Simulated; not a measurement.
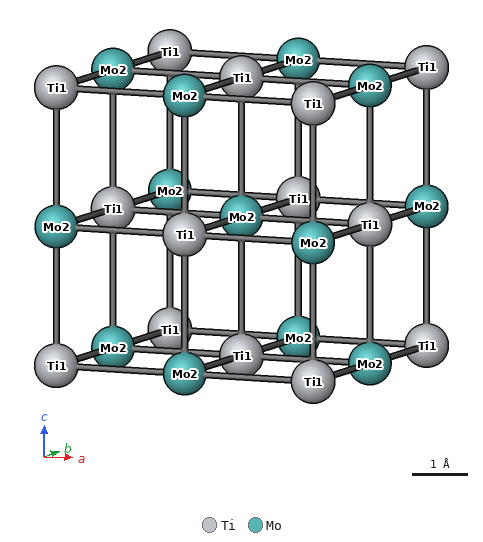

Figure 1. The structure (ball-and-stick view of the cell 4 times as large as that of the calculation, set on its symmetry axes, seen slightly off an axis; atoms are numbered from 1 in the order of the input). Near neighbours in the crystal (not all of them lie inside the picture): Ti has 6 Mo at 2.59 Å; Mo has 6 Ti at 2.59 Å.

# What a change does: single-point calculation on TiMo

System: TiMo (Fm-3m, 2 atoms in the cell).
Method of the first run: DFT PBE, scalar-relativistic, plane waves, PAW, spin-polarised.

The structure was made by a generator, so it may or may not be a known phase. Text and figures count atoms from 1; the logs count them from 0 in places.

## Input file, the first run
```yaml
crystal:
  lattice:
    - [0.0, 2.5929292903, 2.5929292903]
    - [2.5929292903, 0.0, 2.5929292903]
    - [2.5929292903, 2.5929292903, 0.0]
  atoms:
    - { symbol: Ti, position: [0.0, 0.0, 0.0], spin: 1.0 }
    - { symbol: Mo, position: [0.5, 0.5, 0.5], spin: 1.0 }
basis:
  ecutwfc: 420
kpoints:
  mp_grid: { grid: [6, 6, 6] }
hamiltonian:
  xc: pbe
scf:
  occupations: { method: gaussian, width: 0.1 }
  lower_state_search: "off"
output:
  forces: true
  stress: true
  eigenvalues: true
  populations: true
magnetization:
  spin_polarized: true
```

Command:
```bash
dft run input.yaml --threads 1 --pin off --max-ram 2048MiB --backend cpu --events-out ev --progress --plain --runs-dir out
```

Hardware: 1 thread of Arm Neoverse V1, 24 GiB of memory available, shared host.

## Output, shortened to warnings, some set-up lines, iterations and results (the first run)
```
WARN: the starting moments were not kept: the SCF closed with an absolute magnetisation of 1.2e-5 μB, where they sum to 2 μB in size (2 sites). That is at most 0.1 of that sum. Measured as dr2_m measures the in/out step, that magnetisation stands 3.3e-11 eV from none, at or under the dr2_threshold of 1.0e-7 eV: it is no larger than a step whose dr2_m would equal this threshold. The system may …
Basis set: ecut = 420 eV, 701 PW (Γ), exchange–correlation on 50×50×50 points (8 copies of the dense FFT grid, shifted against one another)
Symmetry: 48 space group operations
k-points: 16 of 216
Initial density: superposition of atomic densities (chi_scale 0.1, normalization cell)
[...]
SCF iter   1: F=—  HF=-7454.677056 eV  |F-HF|=—  |Δ(HF+E_count)|=         —  Δρ=7.97e-2 (↑7.97e-2 ↓5.59e-2)  dr2=5.91e0  dr2_m=6.50e-1  M=0.636 μB ∫|m|=0.637 μB  β_m=0.30  …
SCF iter   2: F=—  HF=-7454.061498 eV  |F-HF|=—  |Δ(HF+E_count)|=   6.16e-1  Δρ=5.45e-2 (↑5.45e-2 ↓2.64e-2)  dr2=6.54e-1  dr2_m=3.89e-1  M=0.570 μB ∫|m|=0.570 μB  β_m=0.30  …
SCF iter   3: F=—  HF=-7453.995362 eV  |F-HF|=—  |Δ(HF+E_count)|=   6.61e-2  Δρ=3.81e-2 (↑3.81e-2 ↓2.25e-2)  dr2=2.64e-1  dr2_m=2.28e-1  M=0.470 μB ∫|m|=0.470 μB  β_m=0.30  …
SCF iter   4: F=—  HF=-7453.974879 eV  |F-HF|=—  |Δ(HF+E_count)|=   2.05e-2  Δρ=2.32e-2 (↑2.00e-2 ↓2.32e-2)  dr2=1.17e-2  dr2_m=1.44e-1  M=0.343 μB ∫|m|=0.343 μB  β_m=0.30  …
SCF iter   5: F=—  HF=-7454.000673 eV  |F-HF|=—  |Δ(HF+E_count)|=   2.58e-2  Δρ=1.67e-2 (↑1.67e-2 ↓1.63e-2)  dr2=2.20e-3  dr2_m=8.62e-2  M=0.279 μB ∫|m|=0.279 μB  β_m=0.30  …
[... 7 lines ...]
SCF iter  13: F=—  HF=-7454.039052 eV  |F-HF|=—  |Δ(HF+E_count)|=   1.65e-6  Δρ=1.32e-5 (↑1.32e-5 ↓7.63e-6)  dr2=1.19e-7  dr2_m=1.13e-8  M=0.000 μB ∫|m|=0.000 μB  β_m=0.92  …
SCF iter  14: F=-7454.039052 eV  HF=-7454.039052 eV  |F-HF|=1.51e-9  |Δ(HF+E_count)|=   4.14e-9  Δρ=3.03e-6 (↑3.03e-6 ↓2.36e-6)  dr2=9.74e-10  dr2_m=2.08e-9  M=-0.000 μB …
SCF iter  15: F=-7454.039052 eV  HF=-7454.039052 eV  |F-HF|=3.09e-11  |Δ(HF+E_count)|=   2.79e-9  Δρ=1.42e-6 (↑8.89e-7 ↓1.42e-6)  dr2=3.02e-10  dr2_m=4.06e-10  M=-0.000 μB …
SCF iter  16: F=-7454.039052 eV  HF=-7454.039052 eV  |F-HF|=5.18e-11  |Δ(HF+E_count)|=  5.86e-10  Δρ=4.13e-7 (↑4.13e-7 ↓1.17e-7)  dr2=7.67e-11  dr2_m=1.91e-11  M=-0.000 μB …
SCF 1 converged in 16 iterations: F = -7454.039052 eV  dr2 = 7.67e-11
SCF converged after 16 iterations
Magnetization: -0.0000 μB (13.0000 up, 13.0000 down)
Absolute magnetization: 0.0000 μB (∫|ρ↑−ρ↓|, with the PAW one-centre terms)
Spin contamination: 0.0000 ħ² per cell (⟨S²⟩ above its minimum at these occupations)
Per-site moments (μB) at R_I (Å): [(3.927219745307153e-6, 1.06958333224875), (-7.019936806477953e-6, 1.06958333224875)]
Free energy (F): -7454.039052 eV
Harris-Foulkes:  -7454.039052 eV  (|F-HF|=5.18e-11)
Internal energy: -7454.022989 eV  (E = F + TS)
E sigma→0 (E₀):  -7454.031020 eV
Entropy (-TS):   -0.016063 eV (-8.031 meV/atom)
Fermi energy:    15.685293 eV
--- Per-component energies (eV) ---
  E_band       = -250.343300
  E_kinetic    = 716.865853
  E_local      = -1789.904935  (includes V_loc(G=0)·N_el)
  E_nonlocal   = 154.893183
  E_hartree    = 667.818909
  E_xc         = -280.426227
  E_vxc        = -350.260939  (∫ρ·V_xc dr)
  E_paw        = -4250.678179  (= ΣΔE_a)
  E_vpaw       = -317.574474  (= ΣTr[D̂ρ^β])
  E_aug_tail   = 0.000170  (compensation charges beyond the density's cutoff)
  E_ewald      = -2672.591763
  E_smearing   = -0.016063  (= −TS)
  E_closure    = -0.000000  (closes the sum)
  Σ components = -7454.039052   (vs F -7454.039052, Δ=0.00e0)
--- Forces (eV/Å), atoms counted from 1 ---
  atom   1  Ti    -0.00000000    -0.00000000    -0.00000000
  atom   2  Mo     0.00000000    -0.00000000     0.00000000
  max |Σ_I F_I| component: 5.46e-29 eV/Å
--- Stress (GPa, compression-positive) ---
        0.063146      -0.000000       0.000000
       -0.000000       0.063146       0.000000
        0.000000      -0.000000       0.063146
  P = ⅓ Tr σ = 0.0631 GPa (0.631 kbar)
--- Löwdin populations: 2 sites ---
  site symbol       q [e]    m [muB]
     0     Ti     11.5646     0.0000
     1     Mo     14.2943    -0.0000
  spilling = 0.005429 (of n_electrons = 26.000000)
```

For the second run the input was changed thus:
```diff
-    - [0.0, 2.5929292903, 2.5929292903]
-    - [2.5929292903, 0.0, 2.5929292903]
-    - [2.5929292903, 2.5929292903, 0.0]
+    - [0.0, 2.35817913, 2.35817913]
+    - [2.35817913, 0.0, 2.35817913]
+    - [2.35817913, 2.35817913, 0.0]
-    - { symbol: Ti, position: [0.0, 0.0, 0.0], spin: 1.0 }
-    - { symbol: Mo, position: [0.5, 0.5, 0.5], spin: 1.0 }
+    - { symbol: Ti, position: [0.0, 0.0, 0.0] }
+    - { symbol: Mo, position: [0.5, 0.5, 0.5] }
-  populations: true
-magnetization:
-  spin_polarized: true
```

How does the second run compare with the first run?

With the same functional and potentials, the second run lies 716.9 meV per atom higher. The pressure goes from 0.06 to 67.18 GPa. The volume per atom goes from 17.43 to 13.11 Å³. The SCF takes 6 iterations against 16. The plane waves at Γ go from 701 to 531. The two runs start from different initial densities, which also moves the count.

## Output, shortened to warnings, some set-up lines, iterations and results (the second run)
```
Basis set: ecut = 420 eV, 531 PW (Γ), exchange–correlation on 48×48×48 points (8 copies of the dense FFT grid, shifted against one another)
Symmetry: 48 space group operations
k-points: 16 of 216
Initial density: superposition of atomic densities (neutral atoms: chi_scale 0, normalization atom), corrected by the library's trained network
[...]
SCF iter   1: F=—  HF=-7452.608828 eV  |F-HF|=—  |Δ(HF+E_count)|=         —  Δρ=1.26e-2  dr2=2.09e-2  ethr=1.77e-3  ⟨swp⟩=4.6  Hψ=1155  notcnv=0
SCF iter   2: F=—  HF=-7452.605276 eV  |F-HF|=—  |Δ(HF+E_count)|=   3.55e-3  Δρ=5.78e-3  dr2=2.85e-3  ethr=8.02e-5  ⟨swp⟩=2.1  Hψ=449  notcnv=0  defer=2
SCF iter   3: F=—  HF=-7452.605167 eV  |F-HF|=—  |Δ(HF+E_count)|=   1.09e-4  Δρ=1.11e-3  dr2=1.32e-4  ethr=1.10e-5  ⟨swp⟩=1.0  Hψ=269  notcnv=0  defer=2
SCF iter   4: F=—  HF=-7452.605162 eV  |F-HF|=—  |Δ(HF+E_count)|=   4.54e-6  Δρ=1.41e-4  dr2=1.93e-6  ethr=5.06e-7  ⟨swp⟩=2.1  Hψ=350  notcnv=0  defer=2
SCF iter   5: F=—  HF=-7452.605160 eV  |F-HF|=—  |Δ(HF+E_count)|=   2.26e-6  Δρ=6.80e-6  dr2=1.43e-8  ethr=7.43e-9  ⟨swp⟩=2.0  Hψ=321  notcnv=0  defer=2
SCF iter   6: F=-7452.605160 eV  HF=-7452.605160 eV  |F-HF|=3.18e-11  |Δ(HF+E_count)|=  1.89e-10  Δρ=1.20e-6  dr2=1.70e-10  ethr=5.51e-11  ⟨swp⟩=2.6  Hψ=882  notcnv=0
SCF 1 converged in 6 iterations: F = -7452.605160 eV  dr2 = 1.70e-10
SCF converged after 6 iterations
Free energy (F): -7452.605160 eV
Harris-Foulkes:  -7452.605160 eV  (|F-HF|=3.18e-11)
Internal energy: -7452.593748 eV  (E = F + TS)
E sigma→0 (E₀):  -7452.599454 eV
Entropy (-TS):   -0.011412 eV (-5.706 meV/atom)
Fermi energy:    21.630449 eV
--- Per-component energies (eV) ---
  E_band       = -96.173018
  E_kinetic    = 738.136586
  E_local      = -1428.838584  (includes V_loc(G=0)·N_el)
  E_nonlocal   = 159.302048
  E_hartree    = 558.752446
  E_xc         = -286.799386
  E_vxc        = -358.951787  (∫ρ·V_xc dr)
  E_paw        = -4254.506237  (= ΣΔE_a)
  E_vpaw       = -323.326555  (= ΣTr[D̂ρ^β])
  E_aug_tail   = 0.000201  (compensation charges beyond the density's cutoff)
  E_ewald      = -2938.640824
  E_smearing   = -0.011412  (= −TS)
  E_closure    = 0.000000  (closes the sum)
  Σ components = -7452.605160   (vs F -7452.605160, Δ=0.00e0)
--- Forces (eV/Å), atoms counted from 1 ---
  atom   1  Ti    -0.00000000     0.00000000     0.00000000
  atom   2  Mo     0.00000000    -0.00000000     0.00000000
  max |Σ_I F_I| component: 5.08e-29 eV/Å
--- Stress (GPa, compression-positive) ---
       67.184612       0.000000       0.000000
        0.000000      67.184612      -0.000000
       -0.000000       0.000000      67.184612
  P = ⅓ Tr σ = 67.1846 GPa (671.846 kbar)
```

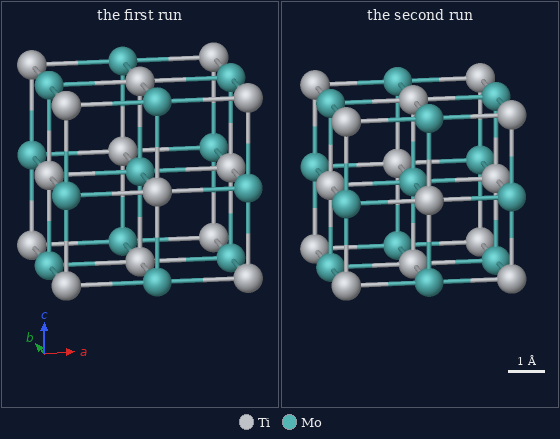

Figure 2. The two input geometries at one scale (ball-and-stick view of the cell 4 times as large as that of the calculation, set on its symmetry axes, seen slightly off an axis). No atom moves by more than 0.005 Å relative to the cell. The drawn cell changes as follows: a = b = c 5.186 → 4.716 Å (−9.1 %); the volume changes by −24.8 %. Among the contacts that change: Mo–Ti 2.593 → 2.358 Å.

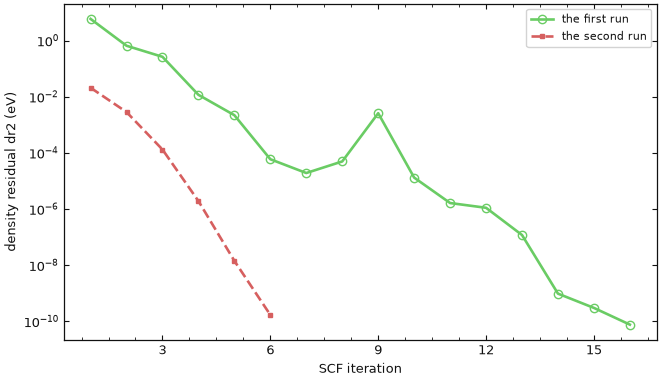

Figure 3. Convergence of the two runs: density residual dr2 against the SCF iteration. The first run takes 16 iterations in all, and the second run takes 6.

## The two runs side by side

| quantity | the first run | the second run |
| --- | --- | --- |
| outcome | converged | converged |
| free energy per atom (eV) | −3727.0195 | −3726.3026 |
| energy per atom, smearing taken to zero (eV) | −3727.0155 | −3726.2997 |
| gap on the mesh (eV) | 0.00 | 0.00 |
| net moment of the cell (μB) | 0.00 | – |
| absolute moment of the cell (μB) | 0.00 | – |
| pressure (GPa) | 0.06 | 67.18 |
| volume per atom (Å³) | 17.43 | 13.11 |
| largest force (eV/Å) | 0.000 | 0.000 |
| SCF iterations | 16 | 6 |
| irreducible k-points | 16 | 16 |
| plane waves at Γ | 701 | 531 |
| wall time (shared host) | 3 s | 0.79 s |

For the first run: Warnings: starting moments were lost or changed. For the second run: The cell is under a pressure of 67 GPa at this level, so it is not at its volume of zero pressure.
